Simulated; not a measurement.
# Calculations on Be31AlSe32

## 1. Relaxation

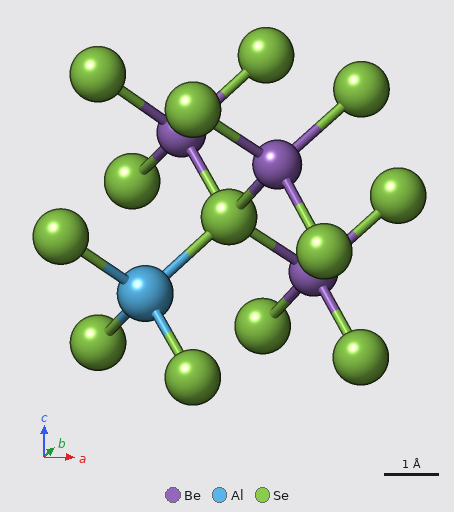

A defect cell of composition Be₃₁AlSe₃₂ (cell charge +1), before the relaxation. The picture is a ball-and-stick view of the atoms within 4.2 Å of the atom that moves most (axes of the cell of the calculation (origin shifted)), seen slightly off an axis.

These are results of DFT, PBEsol, PAW, plane waves, not measurements.

Settings: plane-wave cutoff 420 eV; k-point mesh 1 × 1 × 1; mesh shifted by (0.25, 0.25, 0.25); no spin polarisation; atoms relaxed in a fixed cell; force threshold 0.03 eV/Å; at most 80 steps.

```
CELL_PARAMETERS angstrom
10.25764 0.00000 0.00000
0.00000 10.25764 0.00000
0.00000 0.00000 10.25764
ATOMIC_POSITIONS crystal
Be 0.99833 0.99900 0.99937
Be 0.99562 0.00169 0.50233
Be 0.00439 0.49838 0.99948
Be 0.99955 0.49916 0.50357
Be 0.50116 0.99980 0.99703
Be 0.49793 0.99906 0.50025
Be 0.49834 0.49733 0.99975
Be 0.25045 0.25213 0.99539
Be 0.24787 0.24795 0.50066
Be 0.25138 0.75519 0.00023
Be 0.24942 0.75021 0.50136
Be 0.75357 0.24888 0.99805
Be 0.74827 0.24265 0.50139
Be 0.75097 0.75251 0.99638
Be 0.75030 0.74951 0.50330
Be 0.24946 0.00321 0.25116
Be 0.24670 0.00041 0.74813
Be 0.25114 0.50093 0.24925
Be 0.25156 0.50438 0.75126
Be 0.75122 0.99956 0.25166
Be 0.74953 0.00033 0.74850
Be 0.74667 0.49917 0.24600
Be 0.74991 0.50177 0.75331
Be 0.00146 0.25138 0.25343
Be 0.99815 0.25307 0.74907
Be 0.99913 0.75056 0.25276
Be 0.99697 0.74904 0.75441
Be 0.50210 0.24799 0.25222
Be 0.50097 0.24990 0.75050
Be 0.49975 0.74856 0.24901
Be 0.50047 0.74646 0.74997
Al 0.50038 0.49812 0.49913
Se 0.13033 0.12488 0.12433
Se 0.12564 0.12782 0.62647
Se 0.12462 0.62227 0.12404
Se 0.12571 0.62434 0.62552
Se 0.62406 0.12230 0.12515
Se 0.62669 0.12362 0.62673
Se 0.62425 0.62526 0.12447
Se 0.62445 0.62474 0.62363
Se 0.37596 0.37431 0.12381
Se 0.37415 0.37535 0.62320
Se 0.37507 0.87636 0.12367
Se 0.37121 0.87561 0.62594
Se 0.87531 0.37622 0.12490
Se 0.87541 0.37060 0.62456
Se 0.87492 0.87071 0.12584
Se 0.87601 0.87585 0.62693
Se 0.37854 0.12531 0.37403
Se 0.37445 0.12651 0.87403
Se 0.37635 0.62311 0.37518
Se 0.37581 0.62324 0.87685
Se 0.87495 0.12387 0.37693
Se 0.87361 0.12477 0.87735
Se 0.87462 0.62443 0.37541
Se 0.87456 0.62907 0.87534
Se 0.12265 0.37696 0.37273
Se 0.12636 0.37584 0.87660
Se 0.12527 0.87562 0.37389
Se 0.12887 0.87234 0.87350
Se 0.62548 0.37224 0.37470
Se 0.62462 0.37659 0.87401
Se 0.62029 0.87072 0.36999
Se 0.62528 0.87559 0.87540
```

Predict the outcome.

After 3 geometry steps the energy has fallen by 1.173 eV per cell of the calculation. Largest force component: 1.5 eV/Å at the start, 0.013 eV/Å at the end. The largest move is that of Se40, 0.18 Å along [1 1 1]. By element the largest moves are Se 0.18 Å, Be 0.10 Å, Al 0.03 Å. The lattice vectors keep their values. Among the contacts that change: Al32–Se42 2.210 → 2.370 Å, Al32–Se40 2.222 → 2.375 Å, Al32–Se61 2.223 → 2.368 Å, Be15–Se63 2.279 → 2.209 Å. Bond angles that change, for instance: Se40–Be15–Se48 111.1° → 104.5°, Se40–Be31–Se64 110.0° → 104.5°, Be23–Se40–Be31 107.5° → 112.9°. The run took 3.2 s on 1 × NVIDIA GB200 with 8 threads of Arm Neoverse-V2, peak memory 1.9 GiB.

Step by step:

```tsv
step	E − E(0), meV/atom	largest force component, eV/Å
0	0.00	1.5264
1	-17.02	0.2649
2	-18.30	0.0567
3	-18.33	0.0133
```

After the run, drawn alike:

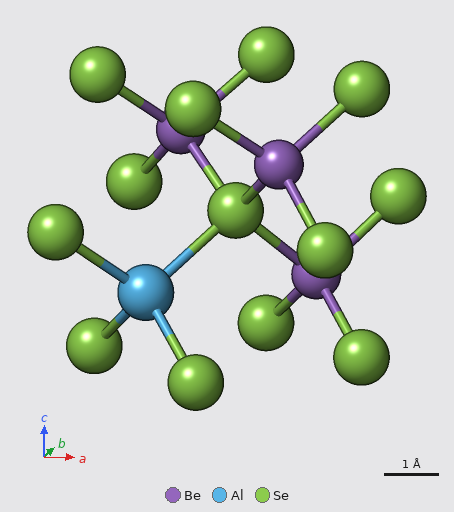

Limits of the set-up: the cell is charged, on a uniform background, and energies carry no finite-size correction.

## 2. Relaxation

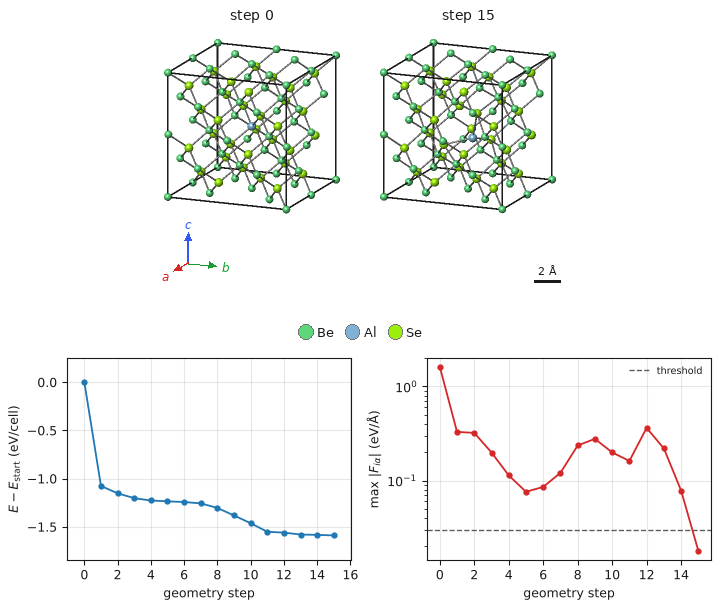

First and last geometry of a relaxation of a defect cell of composition Be₃₁AlSe₃₂ (cell charge −1), with the history of the run. Style: ball-and-stick. Shown: the cell of the calculation (origin shifted), slightly off an axis.

Method: DFT, PBEsol, PAW, plane waves. Set-up: plane-wave cutoff 420 eV; k-point mesh 1 × 1 × 1; mesh shifted by (0.25, 0.25, 0.25); no spin polarisation; atoms relaxed in a fixed cell; force threshold 0.03 eV/Å; at most 80 steps.

### What do the curves and the structures tell?

It converged. The Al atom moves most: 1.24 Å along [1 1 −1]. By element the largest moves are Al 1.24 Å, Se 0.28 Å, Be 0.12 Å. The cell stays as it was. Some distances before and after: Al–Se 2.210 → 3.396 Å, Al–Se 2.209 → 2.406 Å, Be–Se 2.208 → 2.295 Å, Be–Se 2.154 → 2.234 Å. Bonds break, among them: Al–Se (2.21 → 3.40 Å). Among the angles between lasting bonds that change: Be–Se–Al 110.1° → 68.4°, Be–Se–Al 110.7° → 69.2°, Be–Se–Al 108.8° → 68.2°. Over 15 geometry steps the energy falls by 1.589 eV per cell of the calculation. Largest force component: 1.6 eV/Å at the start, 0.018 eV/Å at the end.

```json
{"step": "0", "E − E(0), meV/atom": "0.00", "largest force component, eV/Å": "1.6138"}
{"step": "1", "E − E(0), meV/atom": "-16.81", "largest force component, eV/Å": "0.3290"}
{"step": "2", "E − E(0), meV/atom": "-18.00", "largest force component, eV/Å": "0.3210"}
{"step": "3", "E − E(0), meV/atom": "-18.79", "largest force component, eV/Å": "0.1986"}
{"step": "4", "E − E(0), meV/atom": "-19.16", "largest force component, eV/Å": "0.1134"}
{"step": "5", "E − E(0), meV/atom": "-19.30", "largest force component, eV/Å": "0.0759"}
{"step": "6", "E − E(0), meV/atom": "-19.41", "largest force component, eV/Å": "0.0855"}
{"step": "7", "E − E(0), meV/atom": "-19.63", "largest force component, eV/Å": "0.1208"}
{"step": "8", "E − E(0), meV/atom": "-20.37", "largest force component, eV/Å": "0.2358"}
{"step": "9", "E − E(0), meV/atom": "-21.59", "largest force component, eV/Å": "0.2776"}
{"step": "10", "E − E(0), meV/atom": "-22.85", "largest force component, eV/Å": "0.1990"}
{"step": "11", "E − E(0), meV/atom": "-24.23", "largest force component, eV/Å": "0.1616"}
{"step": "12", "E − E(0), meV/atom": "-24.37", "largest force component, eV/Å": "0.3625"}
{"step": "13", "E − E(0), meV/atom": "-24.68", "largest force component, eV/Å": "0.2195"}
{"step": "14", "E − E(0), meV/atom": "-24.73", "largest force component, eV/Å": "0.0783"}
{"step": "15", "E − E(0), meV/atom": "-24.83", "largest force component, eV/Å": "0.0179"}
```

Limits of the set-up: the cell is charged, on a uniform background, and energies carry no finite-size correction.

## 3. Defect

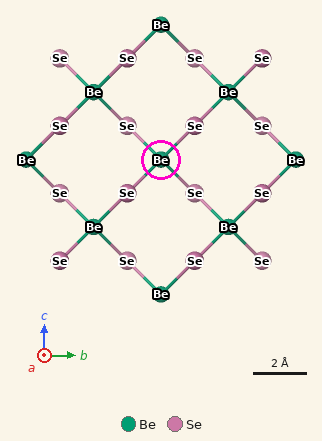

Perfect BeSe. Style: ball-and-stick. Shown: the atoms within 6.0 Å of one point, in a slice 4.2 Å thick across the line of sight, along the a axis.

These are results of an electronic-structure code, DFT, PBEsol, PAW, plane waves, not measurements. (plane-wave cutoff 420 eV; k-point mesh 1 × 1 × 1; mesh shifted by (0.25, 0.25, 0.25); no spin polarisation) Fermi-Dirac smearing of 0.01 eV. A uniform background neutralises the charged cell. The axes drawn are those of the host's conventional cell.

A beryllium atom is replaced by aluminium at the ringed place, in charge state +1. The supercell has 64 sites, and the atoms are relaxed at the host's cell.

How do the neighbours respond?

In the host the Be atom has 4 Se at 2.22 Å; the Al atom ends with 4 Se at 2.37 to 2.38 Å. Of the host's atoms, a selenium atom moves furthest from its site, by 0.17 Å.

The relaxed defect, seen from the same direction:

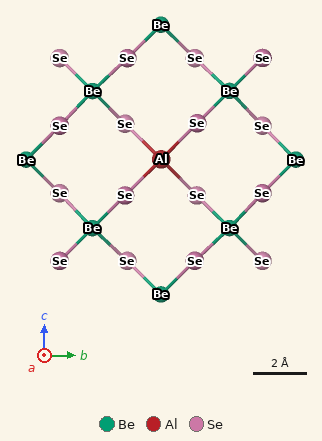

Limits of the set-up: the cell is charged, on a uniform background, and energies carry no finite-size correction.

## 4. Defect

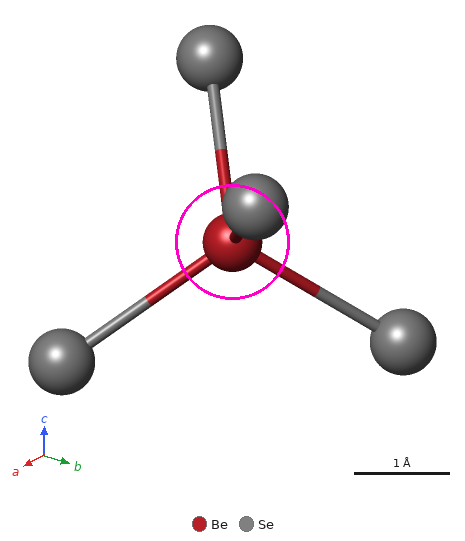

Perfect BeSe. Style: ball-and-stick. Shown: the atoms within 3.3 Å of one point, from a free direction.

All numbers below come from an electronic-structure code, DFT, PBEsol, PAW, plane waves. Settings: plane-wave cutoff 420 eV; k-point mesh 1 × 1 × 1; mesh shifted by (0.25, 0.25, 0.25); no spin polarisation. Fermi-Dirac smearing of 0.01 eV. A uniform background neutralises the charged cell. The axes drawn are those of the host's conventional cell.

A beryllium atom is replaced by aluminium at the ringed place, in charge state −1. The supercell has 64 sites, and the atoms are relaxed at the host's cell.

Question: How do the neighbours respond?

Answer: In the host the Be atom has 4 Se at 2.22 Å; the Al atom ends with 3 Se at 2.40 to 2.41 Å, 3 Be at 2.62 to 2.65 Å. Of the host's atoms, a selenium atom moves furthest from its site, by 0.26 Å. The Al atom itself moves 1.25 Å from where it was put.

The relaxed defect, seen from the same direction:

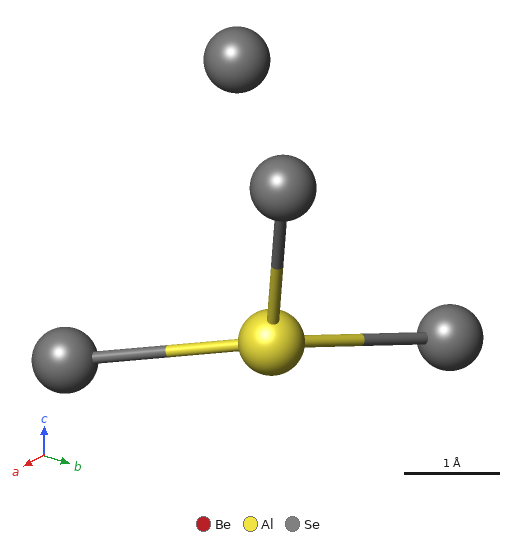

Limits of the set-up: the cell is charged, on a uniform background, and energies carry no finite-size correction.
